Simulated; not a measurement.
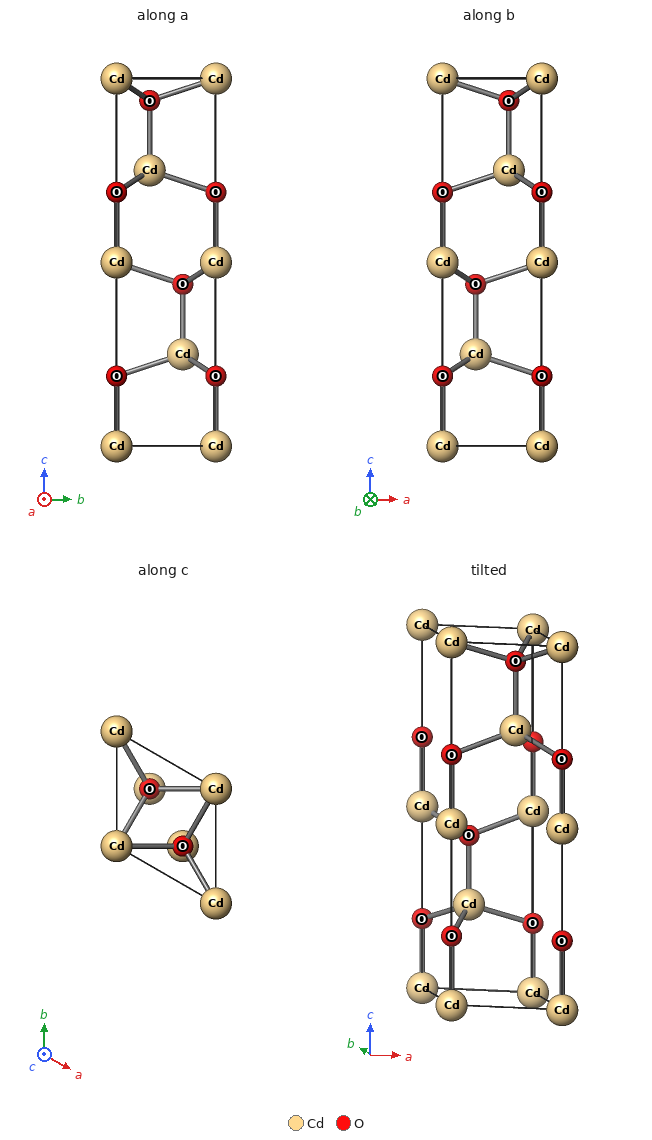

This ball-and-stick model is shown along the a axis, along the b axis, along the c axis and slightly off an axis. The frame is the conventional unit cell; atoms at its boundary are shown with their periodic copies.

Lattice parameters: a = 3.6081 Å, b = 3.6081 Å, c = 11.5694 Å, α = 90.000°, β = 90.000°, γ = 120.000°.

Put the structure into a CIF with its space group and independent sites, with free fractional coordinates to two decimals.

```cif
data_structure
_symmetry_space_group_name_H-M 'P 63 m c'
_symmetry_Int_Tables_number 186
_cell_length_a 3.6081
_cell_length_b 3.6081
_cell_length_c 11.5694
_cell_angle_alpha 90.000
_cell_angle_beta 90.000
_cell_angle_gamma 120.000
_cell_volume 130.44
loop_
_atom_site_label
_atom_site_type_symbol
_atom_site_symmetry_multiplicity
_atom_site_Wyckoff_symbol
_atom_site_fract_x
_atom_site_fract_y
_atom_site_fract_z
_atom_site_occupancy
Cd1 Cd 2 a 0.00 0.00 0.00 1
Cd2 Cd 2 b 0.3333 0.6667 0.25 1
O1 O 2 a 0.00 0.00 0.19 1
O2 O 2 b 0.3333 0.6667 0.44 1
```

The structure comes from a structure type filled with these elements by a generator (whether the compound takes this form wasn't checked). Earlier steps of the study may have refined or changed the cell and positions. An electronic-structure calculation with the program was run on it.

Time and hardware: the PBE0 single point behind this (8 atoms in its input) took 1.9 min of wall time on 4 threads of Intel Xeon Platinum 8488C (Sapphire Rapids), with a peak memory of 2.4 GiB. Command: `dft run input.yaml --threads 4 --pin off --max-ram 7372MiB --backend cpu --events-out ev --progress --plain --runs-dir out`. The host was shared, and the program was a development build.
